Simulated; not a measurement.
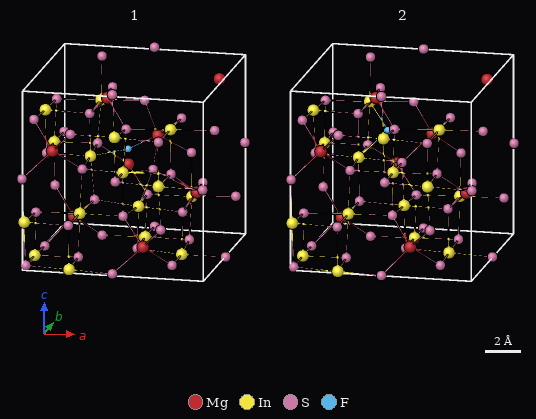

Two geometries of a defect cell of composition Mg8In16S32F, drawn at one scale. One is the start of a relaxation, the other its converged end. A ball-and-stick model of the cell of the calculation (origin shifted), seen slightly off an axis.

All numbers below come from DFT, PBEsol, PAW, plane waves. (plane-wave cutoff 420 eV; k-point mesh 1 × 1 × 1; mesh shifted by (0.25, 0.25, 0.25); collinear spin; atoms relaxed in a fixed cell; force threshold 0.03 eV/Å; at most 80 steps)

> Which of the two is the end point?

Structure 1 is the relaxed one. The largest move is that of an S atom, 1.42 Å roughly along [2 −1 0]. By element the largest moves are S 1.42 Å, F 1.21 Å, Mg 0.38 Å, In 0.23 Å. The cell doesn't change. Among the contacts that change: Mg–S 4.491 → 2.997 Å, In–S 2.612 → 4.044 Å, F–In 2.282 → 3.567 Å, S–S 3.788 → 2.725 Å. New near contacts form: F–Mg (2.64 → 1.94 Å). Near contacts open: F–In (2.28 → 3.57 Å), In–S (2.61 → 4.04 Å). Among the angles between lasting bonds that change: S–Mg–S 109.3° → 155.3°, S–In–F 123.9° → 158.0°, S–In–S 179.2° → 145.6°. The energy falls by 2.422 eV per cell of the calculation in 12 geometry steps. Largest force component: 1.4 eV/Å at the start, 0.019 eV/Å at the end. Cost: 29 s on 1 × NVIDIA GB300 Max-Q with 8 threads of Arm Neoverse-V2, peak memory 2.1 GiB.
